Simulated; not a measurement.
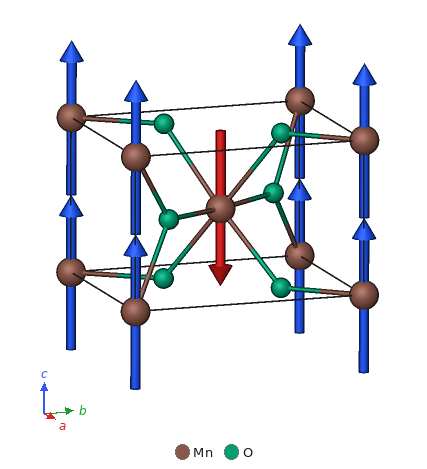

This ball-and-stick model is shown slightly off an axis. The parallelepiped is the simulation cell. Arrows are the site magnetic moments above 0.25 μB (those induced on non-metal atoms are left out); longer means larger, in their computed directions (spin part only); red points roughly along the largest moment (counted as +), blue roughly against it and purple across it.

This is the state reached for MnO₂. The calculation used DFT, PAW plane waves, r2SCAN, spin-orbit, with a cutoff energy of 500 eV, a 4×4×6 grid in reciprocal space, Gaussian smearing of 0.17 eV, spinor wavefunctions.

> Read the magnetic state from the picture.

Antiferromagnetic (within this cell). Site moments: 1 Mn +2.6 μB and 1 Mn −2.5 μB. The net spin moment of the whole cell is 0.0 μB.

Note that this is a known structure type with the cell strained and the atoms shaken on purpose, and that it hasn't been relaxed. It was run through an electronic-structure code as a DFT input.

At this level of theory the cell isn't at rest (stretched, at -5 GPa and force components up to 2.8 eV/Å), so its distances can differ from those at equilibrium, the more so the softer the solid, and its magnetic state may change on relaxation.

Time and hardware: the run behind this (6 atoms in its input) needed 2.4 min of wall time on 2 threads (processor not recorded). The program was a development build.
